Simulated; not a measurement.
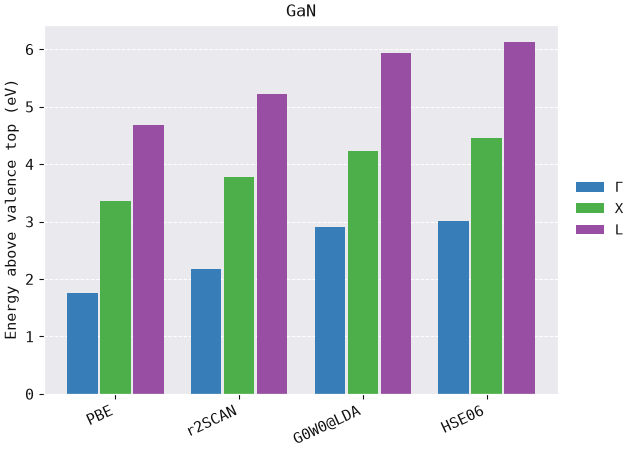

Lowest conduction level at each named k point, counted from the valence-band top at Γ, by several methods on one cell of zincblende GaN, space group F-43m (No. 216), 2 atoms in the primitive cell, relaxed with r2SCAN; cubic a = 4.498 Å. All runs are without spin-orbit coupling and carry no moments. The cell is at 6 GPa in PBE.

| method | program | Γ (eV) | X (eV) | L (eV) |
| --- | --- | --- | --- | --- |
| PBE | unnamed code | 1.76 | 3.36 | 4.68 |
| r2SCAN | unnamed code | 2.17 | 3.77 | 5.22 |
| G0W0@LDA | unnamed code | 2.91 | 4.22 | 5.93 |
| HSE06 | unnamed code | 3.01 | 4.45 | 6.12 |

> One method is left out: G0W0@HSE06. Predict its row. It was run as: HSE06, built-in PAW set, 6×6×6 k mesh, 420 eV cutoff, fixed occupations, G0W0 with empty bands 124, screening cutoff 180 eV and frequency treatment contour deformation.

It starts from HSE06, whose row gives 3.01 eV at Γ. G0W0@HSE06 gives 3.49 eV at Γ, 4.78 eV at X and 6.61 eV at L, which is +0.48 eV from HSE06 at Γ.

> Does G0W0@HSE06 shift these levels rigidly from HSE06?

The shifts are +0.48 eV at Γ, +0.33 eV at X and +0.49 eV at L: a spread of 0.16 eV on a mean of 0.43 eV, so one shift doesn't describe them. Over all 8 corrected points, named or not, the shifts from that run's own start go from +0.33 to +0.55 eV.

> How do the methods rank at Γ?

From low to high: PBE 1.76, r2SCAN 2.17, G0W0@LDA 2.91, HSE06 3.01, G0W0@HSE06 3.49 eV. Too close to rank are G0W0@LDA against HSE06.

Settings. PBE: built-in PAW set, 10×10×10 k mesh, 420 eV cutoff, Fermi-Dirac smearing of 0.02 eV. r2SCAN: built-in PAW set, 10×10×10 k mesh, 500 eV cutoff, fixed occupations. G0W0@LDA: LDA, built-in PAW set, 6×6×6 k mesh, 420 eV cutoff, fixed occupations, G0W0 with empty bands 85, screening cutoff 140 eV and frequency treatment contour deformation. HSE06: built-in PAW set, 6×6×6 k mesh, 420 eV cutoff, fixed occupations.

These are five of the 14 methods that were run on this cell. The usual form of GaN is wurtzite. r2SCAN, G0W0@LDA, HSE06 and G0W0@HSE06: the PAW data sets were made with another functional. LDA, GGA and most meta-GGA functionals understate gaps. G0W0@LDA and G0W0@HSE06: the filled d shell of Ga makes GW gaps converge slowly, so they lie under their value at the basis limit. G0W0@LDA and G0W0@HSE06: the k mesh is thin for GW. HSE06: the k mesh is thin for exact exchange. The GW runs differ in bands or cutoffs. The GW values are at finite bands, cutoffs and mesh, short of the basis limit.

Timing: 5 timed runs behind this (inputs of 2 atoms) took 8 s to 2.9 min of wall time each (median 15 s), on 2 threads of AMD EPYC 7R13 (Zen 3), where recorded, plus one NVIDIA H100 GPU for one of the runs. Among them: PBE single point, 8 s on 2 threads; r2SCAN single point, 15 s on 2 threads; HSE06 single point, 2.9 min on 2 threads. Launch command of the longest: `dft run input.yaml --threads 2 --pin off --max-ram 2211MiB --backend cpu --events-out ev --progress --plain --runs-dir out`. The times give a sense of scale, and aren't a controlled comparison. Some hosts were shared, so the times are rough. The program was a development build.
